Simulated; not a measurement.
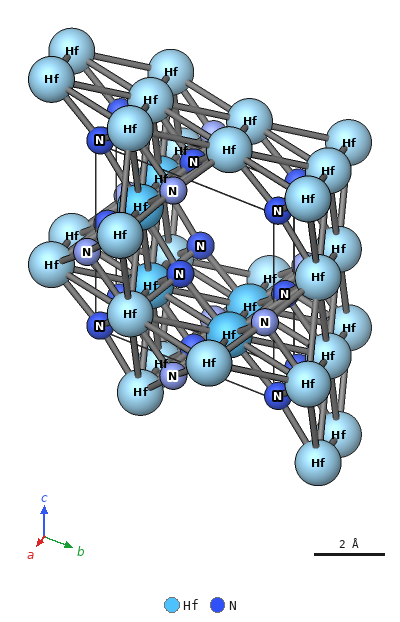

Fig. 1: The starting structure (ball-and-stick view of the reduced cell, seen slightly off an axis; neighbours outside the cell are drawn fainter).

Nudged elastic band, with input and output: Hf3N4 (part 1 of 2)

- system: Hf3N4 (defect cell, 7 atoms in the cell)
- method: DFT PBEsol, scalar-relativistic, plane waves, PAW, no spin polarisation

It belongs to a series of runs on one base structure; here: hop of Hf into the vacancy.

## What the program printed
```
Warning: neb: disabling space-group detection — the band's intermediate images generally break the endpoint symmetry, so no spatial operation reduces the k-mesh or symmetrises the density, except that a semilocal band can use its path's symmetry ahead of convergence; time reversal is kept, so that k and −k are solved as one point where they differ and the mesh holds both, and exact exchange and, on two spinor components, a DFT+U term hold to it where the run has them: on two components no moment then forms, and a state that bears one, which a typed moment (crystal.atoms[].spin; refused beside efield: under a hybrid functional) reaches, can lie lower, under hf by electronvolts; crystal.symmetry.detect: false (a key that needs symmetry detection or time reversal refuses this as the deck is read) with time_reversal: false beside it drops time reversal too
Engine: dft, x86_64-unknown-linux-gnu
Pseudopotentials: kind: paw
Pseudopotential: Hf, paw, valence charge 26, recommended cutoff 420 eV (normal), Hf.paw
Pseudopotential: N, paw, valence charge 5, recommended cutoff 420 eV (normal), N.paw
Functional definition: PBEsol
  exchange = pbesol_x
  correlation = pbesol_c
parallel-image band execution: 3 concurrent image workers
NEB image 0
Crystal: 7 atoms, lattice volume = 91.301 Å³
Basis set: ecut = 420 eV, 1771 PW (Γ), exchange–correlation on 90×90×48 points (8 copies of the dense FFT grid, shifted against one another)
Bands: 59, of which v1, the nominal top of the filled ones, is band 49 counted from 1 (48 counted from 0)
Symmetry: 1 space group operations
k-points: 63 of 125 (time reversal used)
Non-local potential: Hf, projectors of the file, l = 0: 3, l = 1: 2, l = 2: 2, l = 3: 3
Non-local potential: N, projectors of the file, l = 0: 2, l = 1: 2, l = 2: 1
PAW form: soft (Blöchl's): semilocal exchange-correlation on the pseudo side does not see the compensation charge
PAW frozen core: Hf, regenerated for the run's functional, and the local potential with it (the file was generated under x = pbe(κ = 0.804, μ = 0.2195149727645171), c = pbe(β = 0.06672455060314922))
PAW frozen core: N, regenerated for the run's functional, and the local potential with it (the file was generated under x = pbe(κ = 0.804, μ = 0.2195149727645171), c = pbe(β = 0.06672455060314922))
PAW one-centre angular grid: Hf, 590 points (default); XC on 64 Gauss nodes
PAW one-centre angular grid: N, 110 points (default); XC on 64 Gauss nodes
Initial density: superposition of atomic densities (neutral atoms: chi_scale 0, normalization atom), corrected by the library's trained network
Initial wavefunctions: pseudopotential atomic-orbital guess
Functional: x = pbesol(κ = 0.804, μ = 0.12345679012345678), c = pbesol(β = 0.046)
SCF iter   1: F=—  HF=-48318.792593 eV  |F-HF|=—  |Δ(HF+E_count)|=         —  Δρ=1.73e-2  dr2=3.46e-1  ethr=1.77e-3  ⟨swp⟩=5.4  Hψ=11913  notcnv=0  defer=48
preconditioner: auto → LDOS  [metal: Δε(μ)=0.018 eV  Ē_g=17.274 eV  σ=0.050 eV  W_gap=0.20  n_scr=30 (ndim 8)  ℏωp=37.3 eV  f_vac=0.089  D(μ)=2.91/eV (n_scr^D=22)  β→1.0]
SCF iter   2: F=—  HF=-48318.761040 eV  |F-HF|=—  |Δ(HF+E_count)|=   3.16e-2  Δρ=1.43e-2  dr2=1.67e-1  ethr=3.53e-4  ⟨swp⟩=2.9  Hψ=7185  notcnv=0  defer=251
SCF iter   3: F=—  HF=-48318.724218 eV  |F-HF|=—  |Δ(HF+E_count)|=   3.68e-2  Δρ=2.44e-3  dr2=4.79e-3  ethr=1.71e-4  ⟨swp⟩=2.2  Hψ=6189  notcnv=0  defer=251
SCF iter   4: F=—  HF=-48318.723410 eV  |F-HF|=—  |Δ(HF+E_count)|=   8.08e-4  Δρ=6.21e-4  dr2=3.28e-4  ethr=4.88e-6  ⟨swp⟩=2.0  Hψ=5809  notcnv=0  defer=249
SCF iter   5: F=—  HF=-48318.723354 eV  |F-HF|=—  |Δ(HF+E_count)|=   5.56e-5  Δρ=2.82e-4  dr2=7.30e-5  ethr=3.35e-7  ⟨swp⟩=2.0  Hψ=6482  notcnv=0  defer=249
SCF iter   6: F=—  HF=-48318.723345 eV  |F-HF|=—  |Δ(HF+E_count)|=   8.89e-6  Δρ=7.11e-5  dr2=3.35e-6  ethr=7.45e-8  ⟨swp⟩=2.0  Hψ=6020  notcnv=0  defer=249
SCF iter   7: F=—  HF=-48318.723347 eV  |F-HF|=—  |Δ(HF+E_count)|=   1.96e-6  Δρ=1.55e-5  dr2=1.97e-7  ethr=3.42e-9  ⟨swp⟩=2.0  Hψ=5788  notcnv=0  defer=249
SCF iter   8: F=—  HF=-48318.723347 eV  |F-HF|=—  |Δ(HF+E_count)|=   4.23e-8  Δρ=1.03e-5  dr2=1.01e-7  ethr=1.02e-10  ⟨swp⟩=12.3  Hψ=19953  notcnv=0
SCF iter   9: F=-48318.723347 eV  HF=-48318.723347 eV  |F-HF|=6.04e-10  |Δ(HF+E_count)|=   9.36e-9  Δρ=2.51e-6  dr2=5.36e-9  ethr=1.02e-10  ⟨swp⟩=5.0  Hψ=13507  notcnv=0
SCF 1 converged in 9 iterations: F = -48318.723347 eV  dr2 = 5.36e-9
  greatest PAW one-centre occupation: 0.998 electrons in one spin orbital (limit 2), on the Hf atom at site 5 (counted from 0), in its partial waves of l = 3
NEB image 4
SCF iter   1: F=—  HF=-48318.792340 eV  |F-HF|=—  |Δ(HF+E_count)|=         —  Δρ=1.73e-2  dr2=3.46e-1  ethr=1.77e-3  ⟨swp⟩=5.3  Hψ=11979  notcnv=0  defer=48
preconditioner: auto → LDOS  [metal: Δε(μ)=0.018 eV  Ē_g=17.274 eV  σ=0.050 eV  W_gap=0.20  n_scr=30 (ndim 8)  ℏωp=37.3 eV  f_vac=0.087  D(μ)=2.91/eV (n_scr^D=22)  β→1.0]
SCF iter   2: F=—  HF=-48318.760748 eV  |F-HF|=—  |Δ(HF+E_count)|=   3.16e-2  Δρ=1.42e-2  dr2=1.66e-1  ethr=3.53e-4  ⟨swp⟩=2.9  Hψ=7190  notcnv=0  defer=251
SCF iter   3: F=—  HF=-48318.724211 eV  |F-HF|=—  |Δ(HF+E_count)|=   3.65e-2  Δρ=2.44e-3  dr2=4.76e-3  ethr=1.69e-4  ⟨swp⟩=2.2  Hψ=6191  notcnv=0  defer=251
SCF iter   4: F=—  HF=-48318.723411 eV  |F-HF|=—  |Δ(HF+E_count)|=   8.00e-4  Δρ=6.25e-4  dr2=3.35e-4  ethr=4.86e-6  ⟨swp⟩=2.0  Hψ=5809  notcnv=0  defer=249
SCF iter   5: F=—  HF=-48318.723353 eV  |F-HF|=—  |Δ(HF+E_count)|=   5.81e-5  Δρ=2.83e-4  dr2=7.36e-5  ethr=3.42e-7  ⟨swp⟩=2.0  Hψ=6524  notcnv=0  defer=249
SCF iter   6: F=—  HF=-48318.723345 eV  |F-HF|=—  |Δ(HF+E_count)|=   7.22e-6  Δρ=7.08e-5  dr2=3.28e-6  ethr=7.51e-8  ⟨swp⟩=2.0  Hψ=5969  notcnv=0  defer=249
SCF iter   7: F=—  HF=-48318.723347 eV  |F-HF|=—  |Δ(HF+E_count)|=   1.95e-6  Δρ=1.56e-5  dr2=1.99e-7  ethr=3.35e-9  ⟨swp⟩=2.0  Hψ=5814  notcnv=0  defer=249
SCF iter   8: F=—  HF=-48318.723347 eV  |F-HF|=—  |Δ(HF+E_count)|=   4.81e-8  Δρ=1.03e-5  dr2=1.01e-7  ethr=1.02e-10  ⟨swp⟩=12.1  Hψ=19869  notcnv=0
SCF iter   9: F=-48318.723347 eV  HF=-48318.723347 eV  |F-HF|=8.59e-10  |Δ(HF+E_count)|=   1.05e-8  Δρ=2.49e-6  dr2=5.20e-9  ethr=1.02e-10  ⟨swp⟩=4.8  Hψ=13347  notcnv=0
SCF 2 converged in 9 iterations: F = -48318.723347 eV  dr2 = 5.20e-9
[... from here on the iterations of each SCF are left out, up to the last one ...]
NEB end point (image 0): max|allowed force component| = 2.512e-2 eV/Å (the criterion of neb.relax_end_points is 1.600e-2)
NEB end point (image 4): max|allowed force component| = 2.514e-2 eV/Å (the criterion of neb.relax_end_points is 1.600e-2)
NEB image 1
preconditioner: auto → Resta (q_TF=auto, 2.761 Å⁻¹)  ε∞=5.7  [insulator: Δε(μ)=0.264 eV  Ē_g=17.115 eV  σ=0.050 eV  W_gap=1.00  n_scr=30 (ndim 8)  ℏωp=37.3 eV  f_vac=0.078  D(μ)=0.00/eV (n_scr^D=0)  ε∞_Penn≈5.7]
SCF 3 converged in 10 iterations: F = -48315.446046 eV  dr2 = 4.25e-8
NEB image 2
preconditioner: auto → LDOS  [metal: Δε(μ)=0.044 eV  Ē_g=16.884 eV  σ=0.050 eV  W_gap=0.45  n_scr=30 (ndim 8)  ℏωp=37.3 eV  f_vac=0.079  D(μ)=1.66/eV (n_scr^D=6)  β→1.0]
SCF 4 converged in 9 iterations: F = -48308.665976 eV  dr2 = 2.45e-8
NEB image 3
SCF 5 converged in 10 iterations: F = -48315.446046 eV  dr2 = 4.25e-8
NEB iter   1: max|band force component| = 1.143e1 eV/Å  barrier→ = 10.0574 eV  barrier← = 10.0574 eV  CI = image 2  Δτ_max = 0.1912 Å  (47 SCF iters)
NEB image 1
Initial density: handed on by an earlier stage of this run
Initial wavefunctions: those handed on with the density
preconditioner: auto → Resta (q_TF=auto, 2.761 Å⁻¹)  ε∞=5.7  [insulator: Δε(μ)=0.587 eV  Ē_g=17.187 eV  σ=0.050 eV  W_gap=1.00  n_scr=30 (ndim 8)  ℏωp=37.3 eV  f_vac=0.074  D(μ)=0.00/eV (n_scr^D=0)  ε∞_Penn≈5.7]
SCF 6 converged in 10 iterations: F = -48317.554810 eV  dr2 = 4.46e-8
NEB image 2
preconditioner: auto → LDOS  [metal: Δε(μ)=0.013 eV  Ē_g=16.980 eV  σ=0.050 eV  W_gap=0.15  n_scr=30 (ndim 8)  ℏωp=37.3 eV  f_vac=0.062  D(μ)=1.55/eV (n_scr^D=6)  β→1.0]
SCF 7 converged in 9 iterations: F = -48312.416973 eV  dr2 = 9.88e-9
NEB image 3
SCF 8 converged in 10 iterations: F = -48317.554808 eV  dr2 = 4.47e-8
NEB iter   2: max|band force component| = 7.952e0 eV/Å  barrier→ = 6.3064 eV  barrier← = 6.3064 eV  CI = image 2  Δτ_max = 0.1935 Å  (29 SCF iters)
[... from here on the SCF iterations and repeated set-up lines of each step are left out, up to the last step ...]
NEB image 1
SCF 9 converged in 9 iterations: F = -48317.979594 eV  dr2 = 4.54e-8
NEB image 2
SCF 10 converged in 11 iterations: F = -48314.796847 eV  dr2 = 9.91e-8
NEB image 3
SCF 11 converged in 9 iterations: F = -48317.979594 eV  dr2 = 4.55e-8
NEB iter   3: max|band force component| = 4.186e0 eV/Å  barrier→ = 3.9265 eV  barrier← = 3.9265 eV  CI = image 2  Δτ_max = 0.1290 Å  (29 SCF iters)
NEB image 1
SCF 12 converged in 9 iterations: F = -48318.148995 eV  dr2 = 2.76e-8
NEB image 2
SCF 13 converged in 9 iterations: F = -48315.742214 eV  dr2 = 4.95e-8
NEB image 3
SCF 14 converged in 9 iterations: F = -48318.148994 eV  dr2 = 2.76e-8
NEB iter   4: max|band force component| = 9.959e-1 eV/Å  barrier→ = 2.9811 eV  barrier← = 2.9811 eV  CI = image 2  Δτ_max = 0.0724 Å  (27 SCF iters)
NEB image 1
SCF 15 converged in 8 iterations: F = -48318.257757 eV  dr2 = 6.54e-8
NEB image 2
SCF 16 converged in 9 iterations: F = -48315.935354 eV  dr2 = 1.32e-8
NEB image 3
SCF 17 converged in 8 iterations: F = -48318.257756 eV  dr2 = 6.53e-8
NEB iter   5: max|band force component| = 7.168e-1 eV/Å  barrier→ = 2.7880 eV  barrier← = 2.7880 eV  CI = image 2  Δτ_max = 0.1959 Å  (25 SCF iters)
NEB image 1
SCF 18 converged in 8 iterations: F = -48318.232215 eV  dr2 = 3.16e-8
NEB image 2
SCF 19 converged in 9 iterations: F = -48316.376630 eV  dr2 = 2.79e-8
NEB image 3
SCF 20 converged in 8 iterations: F = -48318.232219 eV  dr2 = 3.15e-8
NEB iter   6: max|band force component| = 1.265e0 eV/Å  barrier→ = 2.3467 eV  barrier← = 2.3467 eV  CI = image 2  Δτ_max = 0.0981 Å  (25 SCF iters)
NEB image 1
SCF 21 converged in 8 iterations: F = -48318.218451 eV  dr2 = 3.87e-8
NEB image 2
SCF 22 converged in 8 iterations: F = -48316.673118 eV  dr2 = 5.86e-8
NEB image 3
SCF 23 converged in 8 iterations: F = -48318.218461 eV  dr2 = 3.94e-8
NEB iter   7: max|band force component| = 1.445e0 eV/Å  barrier→ = 2.0502 eV  barrier← = 2.0502 eV  CI = image 2  Δτ_max = 0.1884 Å  (24 SCF iters)
NEB image 1
SCF 24 converged in 8 iterations: F = -48318.122281 eV  dr2 = 8.01e-8
NEB image 2
SCF 25 converged in 9 iterations: F = -48317.275756 eV  dr2 = 1.77e-8
NEB image 3
SCF 26 converged in 8 iterations: F = -48318.122293 eV  dr2 = 8.02e-8
NEB iter   8: max|band force component| = 1.355e0 eV/Å  barrier→ = 1.4476 eV  barrier← = 1.4476 eV  CI = image 2  Δτ_max = 0.1901 Å  (25 SCF iters)
NEB image 1
SCF 27 converged in 8 iterations: F = -48317.983580 eV  dr2 = 5.15e-8
NEB image 2
SCF 28 converged in 9 iterations: F = -48317.633708 eV  dr2 = 1.03e-8
NEB image 3
SCF 29 converged in 8 iterations: F = -48317.983570 eV  dr2 = 5.15e-8
NEB iter   9: max|band force component| = 6.369e-1 eV/Å  barrier→ = 1.0896 eV  barrier← = 1.0896 eV  CI = image 2  Δτ_max = 0.1939 Å  (25 SCF iters)
NEB image 1
SCF 30 converged in 8 iterations: F = -48318.075899 eV  dr2 = 6.73e-8
NEB image 2
SCF 31 converged in 9 iterations: F = -48317.576519 eV  dr2 = 5.56e-8
NEB image 3
SCF 32 converged in 9 iterations: F = -48317.839452 eV  dr2 = 2.66e-8
NEB iter  10: max|band force component| = 1.696e0 eV/Å  barrier→ = 1.1468 eV  barrier← = 1.1468 eV  CI = image 2  Δτ_max = 0.1003 Å  (26 SCF iters)
NEB image 1
SCF 33 converged in 8 iterations: F = -48318.128510 eV  dr2 = 5.57e-8
NEB image 2
SCF 34 converged in 9 iterations: F = -48317.644184 eV  dr2 = 1.94e-8
NEB image 3
SCF 35 converged in 8 iterations: F = -48317.816634 eV  dr2 = 1.53e-8
NEB iter  11: max|band force component| = 9.630e-1 eV/Å  barrier→ = 1.0792 eV  barrier← = 1.0792 eV  CI = image 2  Δτ_max = 0.1944 Å  (25 SCF iters)
NEB image 1
SCF 36 converged in 9 iterations: F = -48317.991788 eV  dr2 = 9.62e-9
NEB image 2
SCF 37 converged in 9 iterations: F = -48317.653783 eV  dr2 = 3.85e-8
NEB image 3
SCF 38 converged in 8 iterations: F = -48317.909849 eV  dr2 = 5.24e-8
NEB iter  12: max|band force component| = 6.874e-1 eV/Å  barrier→ = 1.0696 eV  barrier← = 1.0696 eV  CI = image 2  Δτ_max = 0.1921 Å  (26 SCF iters)
NEB image 1
SCF 39 converged in 9 iterations: F = -48317.841260 eV  dr2 = 1.00e-8
NEB image 2
SCF 40 converged in 9 iterations: F = -48317.666571 eV  dr2 = 4.54e-8
NEB image 3
SCF 41 converged in 8 iterations: F = -48317.967183 eV  dr2 = 7.05e-8
NEB iter  13: max|band force component| = 9.090e-1 eV/Å  barrier→ = 1.0568 eV  barrier← = 1.0568 eV  CI = image 2  Δτ_max = 0.0627 Å  (26 SCF iters)
NEB image 1
SCF 42 converged in 8 iterations: F = -48317.939996 eV  dr2 = 5.30e-8
NEB image 2
SCF 43 converged in 9 iterations: F = -48317.706900 eV  dr2 = 6.28e-9
NEB image 3
SCF 44 converged in 8 iterations: F = -48317.984092 eV  dr2 = 2.20e-8
NEB iter  14: max|band force component| = 3.161e-1 eV/Å  barrier→ = 1.0164 eV  barrier← = 1.0164 eV  CI = image 2  Δτ_max = 0.1952 Å  (25 SCF iters)
NEB image 1
SCF 45 converged in 9 iterations: F = -48318.066091 eV  dr2 = 1.44e-8
NEB image 2
SCF 46 converged in 9 iterations: F = -48317.676771 eV  dr2 = 3.53e-8
NEB image 3
SCF 47 converged in 8 iterations: F = -48317.905633 eV  dr2 = 8.39e-8
NEB iter  15: max|band force component| = 4.008e-1 eV/Å  barrier→ = 1.0466 eV  barrier← = 1.0466 eV  CI = image 2  Δτ_max = 0.0280 Å  (26 SCF iters)
NEB image 1
SCF 48 converged in 6 iterations: F = -48318.042517 eV  dr2 = 7.59e-8
NEB image 2
SCF 49 converged in 7 iterations: F = -48317.699914 eV  dr2 = 8.16e-8
NEB image 3
SCF 50 converged in 6 iterations: F = -48317.907706 eV  dr2 = 3.05e-8
NEB iter  16: max|band force component| = 3.939e-1 eV/Å  barrier→ = 1.0234 eV  barrier← = 1.0234 eV  CI = image 2  Δτ_max = 0.0652 Å  (19 SCF iters)
NEB image 1
SCF 51 converged in 7 iterations: F = -48317.989883 eV  dr2 = 7.65e-8
NEB image 2
SCF 52 converged in 8 iterations: F = -48317.720281 eV  dr2 = 5.17e-8
NEB image 3
SCF 53 converged in 7 iterations: F = -48317.895319 eV  dr2 = 5.72e-8
NEB iter  17: max|band force component| = 4.583e-1 eV/Å  barrier→ = 1.0031 eV  barrier← = 1.0031 eV  CI = image 2  Δτ_max = 0.0995 Å  (22 SCF iters)
NEB image 1
SCF 54 converged in 7 iterations: F = -48317.944636 eV  dr2 = 9.11e-8
NEB image 2
SCF 55 converged in 9 iterations: F = -48317.701927 eV  dr2 = 8.52e-9
NEB image 3
SCF 56 converged in 8 iterations: F = -48317.951861 eV  dr2 = 1.91e-8
NEB iter  18: max|band force component| = 2.414e-1 eV/Å  barrier→ = 1.0214 eV  barrier← = 1.0214 eV  CI = image 2  Δτ_max = 0.0419 Å  (24 SCF iters)
NEB image 1
SCF 57 converged in 6 iterations: F = -48317.933048 eV  dr2 = 3.26e-8
NEB image 2
SCF 58 converged in 7 iterations: F = -48317.702658 eV  dr2 = 7.67e-8
NEB image 3
SCF 59 converged in 6 iterations: F = -48317.971277 eV  dr2 = 6.38e-8
NEB iter  19: max|band force component| = 1.248e-1 eV/Å  barrier→ = 1.0207 eV  barrier← = 1.0207 eV  CI = image 2  Δτ_max = 0.0165 Å  (19 SCF iters)
NEB image 1
preconditioner: auto → Resta (q_TF=auto, 2.761 Å⁻¹)  ε∞=5.7  [insulator: Δε(μ)=1.643 eV  Ē_g=17.175 eV  σ=0.050 eV  W_gap=1.00  n_scr=30 (ndim 8)  ℏωp=37.3 eV  f_vac=0.063  D(μ)=0.00/eV (n_scr^D=0)  ε∞_Penn≈5.7]
SCF 60 converged in 6 iterations: F = -48317.943900 eV  dr2 = 1.35e-8
NEB image 2
preconditioner: auto → Resta (q_TF=auto, 2.761 Å⁻¹)  ε∞=5.8  [insulator: Δε(μ)=0.924 eV  Ē_g=17.017 eV  σ=0.050 eV  W_gap=1.00  n_scr=30 (ndim 8)  ℏωp=37.3 eV  f_vac=0.030  D(μ)=0.00/eV (n_scr^D=0)  ε∞_Penn≈5.8]
SCF 61 converged in 7 iterations: F = -48317.703803 eV  dr2 = 1.31e-8
NEB image 3
iter 1 solved again at ethr=1.67e-7 eV; its pass at ethr=3.10e-3 eV (dr2=1.63e-4 eV) is discarded
SCF iter   1: F=—  HF=-48317.962576 eV  |F-HF|=—  |Δ(HF+E_count)|=         —  Δρ=6.01e-4  dr2=1.64e-4  ethr=1.67e-7  ⟨swp⟩=2.0  Hψ=13344  notcnv=0
preconditioner: auto → Resta (q_TF=auto, 2.761 Å⁻¹)  ε∞=5.7  [insulator: Δε(μ)=1.636 eV  Ē_g=17.180 eV  σ=0.050 eV  W_gap=1.00  n_scr=30 (ndim 8)  ℏωp=37.3 eV  f_vac=0.063  D(μ)=0.00/eV (n_scr^D=0)  ε∞_Penn≈5.7]
SCF iter   2: F=—  HF=-48317.962542 eV  |F-HF|=—  |Δ(HF+E_count)|=   3.40e-5  Δρ=3.28e-4  dr2=4.99e-5  ethr=1.67e-7  ⟨swp⟩=1.0  Hψ=3718  notcnv=0
SCF iter   3: F=—  HF=-48317.962540 eV  |F-HF|=—  |Δ(HF+E_count)|=   2.00e-6  Δρ=8.15e-5  dr2=6.84e-6  ethr=5.09e-8  ⟨swp⟩=2.0  Hψ=5883  notcnv=0
SCF iter   4: F=—  HF=-48317.962539 eV  |F-HF|=—  |Δ(HF+E_count)|=   1.42e-6  Δρ=2.42e-5  dr2=4.47e-7  ethr=6.98e-9  ⟨swp⟩=2.0  Hψ=5971  notcnv=0
SCF iter   5: F=-48317.962539 eV  HF=-48317.962539 eV  |F-HF|=8.11e-8  |Δ(HF+E_count)|=   7.36e-9  Δρ=8.81e-6  dr2=5.55e-8  ethr=1.02e-10  ⟨swp⟩=6.3  Hψ=16931  notcnv=0
SCF 62 converged in 5 iterations: F = -48317.962539 eV  dr2 = 5.55e-8
NEB iter  20: max|band force component| = 6.012e-2 eV/Å  barrier→ = 1.0195 eV  barrier← = 1.0195 eV  CI = image 2  Δτ_max = 0.0000 Å  (18 SCF iters)
```

Run time: the run behind this (7 atoms in its input) took 12 min of wall time on 8 threads (processor not recorded). Launch command: `dft run input.yaml --threads 8 --pin off --max-ram 12288MiB --backend cpu --events-out ev --progress --plain --runs-dir out`. The program was a development build.
